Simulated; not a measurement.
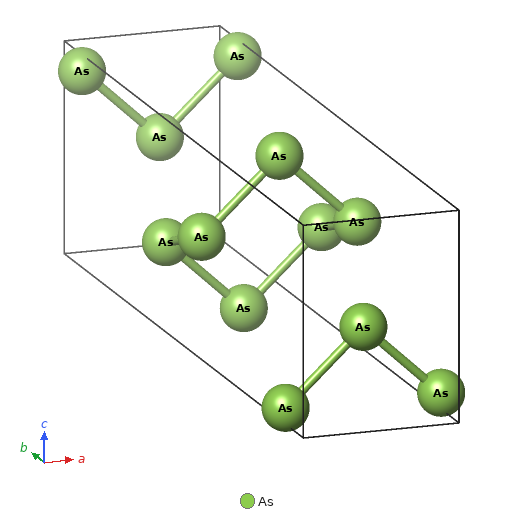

The image is a ball-and-stick drawing of a crystal, viewed slightly off an axis. Lines trace the edges of the conventional unit cell.

Q: How many atoms are there in one cell?

A: 8 (arsenic), counting shared atoms by their share.

Q: Which of the Bravais lattices applies?

A: Base-centred orthorhombic.

Q: Which of the 230 space groups is it?

A: Cmce (No. 64), with As on 8f.

Q: What kind of network do the bonds form?

A: The contacts within bonding distance build As layers parallel to (010).

The initial geometry was a structure based on an entry of the Crystallography Open Database. Earlier steps of the study may have refined or changed the cell and positions. It was run through an electronic-structure code as a DFT input.

Timing: the revPBE equation of state behind this (4 atoms in its input) needed 30 s (wall time) on 2 threads (processor not recorded). The program was a development build.
